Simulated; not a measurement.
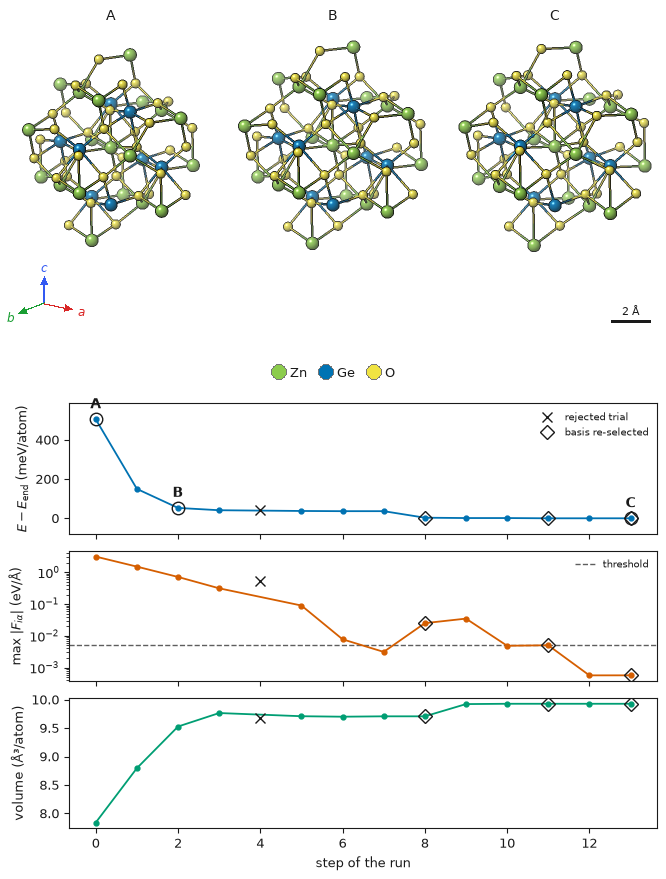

Frames of a relaxation of solid ZnGeO$_{3}$ (built on the LiNbO3 type type), marked on the history of the run. The picture is a ball-and-stick view of the atoms within 5.0 Å of the atom that moves most (axes of the conventional cell (3 times the calculation's cell)), seen from a free direction. Lengths and directions refer to the drawn axes.

All numbers below come from DFT, PBE, plane waves, PAW.

The input:
```yaml
crystal:
  lattice:
    - [2.32577982, 1.3427896052, 4.1839425333]
    - [-2.32577982, 1.3427896052, 4.1839425333]
    - [0.0, -2.6855792103, 4.1839425333]
  atoms:
    - { symbol: Zn, position: [0.783, 0.783, 0.783] }
    - { symbol: Zn, position: [0.283, 0.283, 0.283] }
    - { symbol: Ge, position: [0.5, 0.5, 0.5] }
    - { symbol: Ge, position: [1.0, 1.0, 0.0] }
    - { symbol: O, position: [0.611, 0.219, 0.859] }
    - { symbol: O, position: [0.859, 0.611, 0.219] }
    - { symbol: O, position: [0.111, 0.359, 0.719] }
    - { symbol: O, position: [0.219, 0.859, 0.611] }
    - { symbol: O, position: [0.719, 0.111, 0.359] }
    - { symbol: O, position: [0.359, 0.719, 0.111] }
kpoints:
  mp_grid: { grid: [6, 6, 6] }
hamiltonian:
  xc: pbe
scf:
  occupations: { method: fermi_dirac, width: 0.02 }
relax:
  f_tol: 0.005
  cell: {}
```

Run as
```bash
dft run input.yaml --threads 2 --pin off --max-ram 20275MiB --backend cpu --events-out ev --progress --plain --runs-dir out
```

Question: What happens along the run?

Answer: The energy falls by 505 meV per atom in 9 accepted moves (13 points after the start). Largest force component: 3.1 eV/Å at the start, 0.00057 eV/Å at the end. Pressure: 86.50 GPa at the start and 0.01 GPa at the end. The line search rejected the trial step at point 4 of the run, counted from 0. At 3 points the geometry stayed and the basis and grid were re-selected for the new cell (energy shift of 33.3 meV per atom at most each time). The largest moves relative to the cell, 0.13 Å, are those of Zn1 and Zn2. Zn2 goes along −c. Largest moves by element: Zn 0.13 Å, O 0.06 Å, Ge 0.05 Å. The volume changes by +26.6 %, with a = b 4.652 → 5.090 Å (+9.4 %), c 12.552 → 13.275 Å (+5.8 %). Among the contacts that change: Zn1–O5 2.011 → 2.290 Å, Ge3–O5 1.697 → 1.898 Å, Zn1–O10 1.873 → 2.001 Å, Ge3–O10 1.928 → 1.992 Å. Bond angles that change, for instance: O5–Zn1–O7 155.2° → 146.5°, Zn2–O8–Ge4 93.1° → 98.8°, O7–Zn1–O9 108.0° → 113.6°. The space group stays R3c (No. 161). Cost: 77 s on 2 threads of AMD EPYC 7R13 Processor (Zen 3), on a shared host, peak memory 0.67 GiB. Energy changes below include the shifts from bases selected anew. From step 0 to 2: Zn atoms move most (0.04 Å), volume +21.5 %, energy −452 meV per atom. From step 2 to 13: Zn atoms move most (0.09 Å), volume +4.2 %, energy −52.9 meV per atom.
